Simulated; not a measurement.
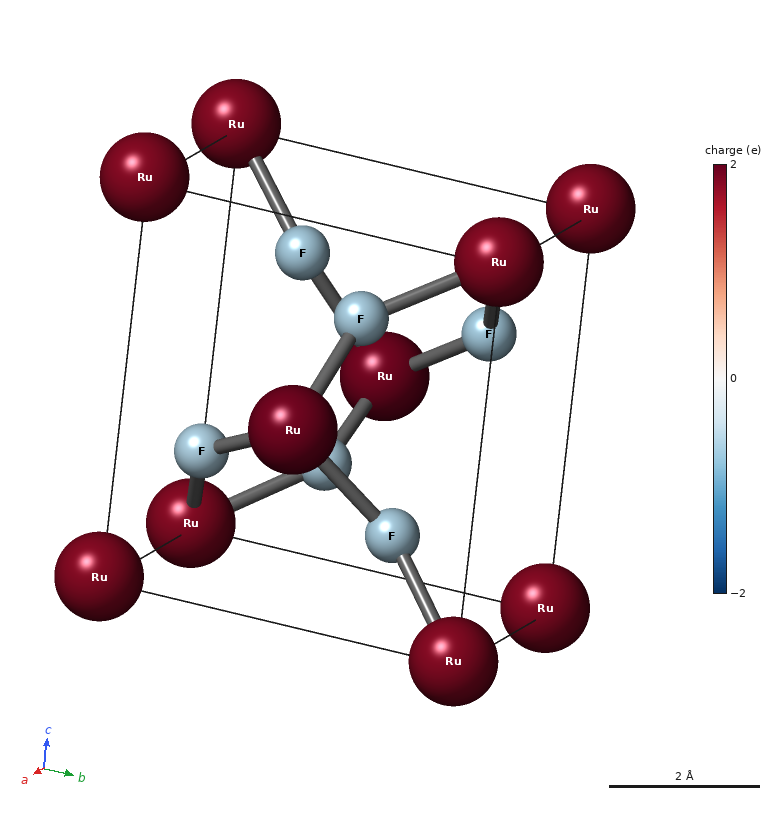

Shown here is a ball-and-stick view of the crystal, taken slightly off an axis. The frame is the cell (the run's own, in a reduced setting); atoms at its boundary are shown with their periodic copies. The atoms of this RuF3 cell are coloured by their Bader charge.

Computational set-up: DFT, PAW plane waves, r2SCAN, spin-orbit, 500 eV cutoff, k-points about 0.38 Å⁻¹ apart, Gaussian smearing of 0.01 eV, spinor wavefunctions. The state is ferromagnetic.

> Who donates electrons here and who accepts them?

Most positive: Ru; most negative: F. Charges: about Ru +1.8 to +1.9 e; F -0.6 e.

Where the cell comes from: a known structure type with the cell strained and the atoms shaken on purpose. No relaxation was applied. It was run through an electronic-structure code as a DFT input.

At this level of theory the cell isn't at rest (force components up to 4.1 eV/Å), so its distances can differ from those at equilibrium, the more so the softer the solid, and its magnetic state may change on relaxation.

Time and hardware: the run behind this (8 atoms in its input) needed 89 s of wall time on 4 threads (processor not recorded). The program was a development build.
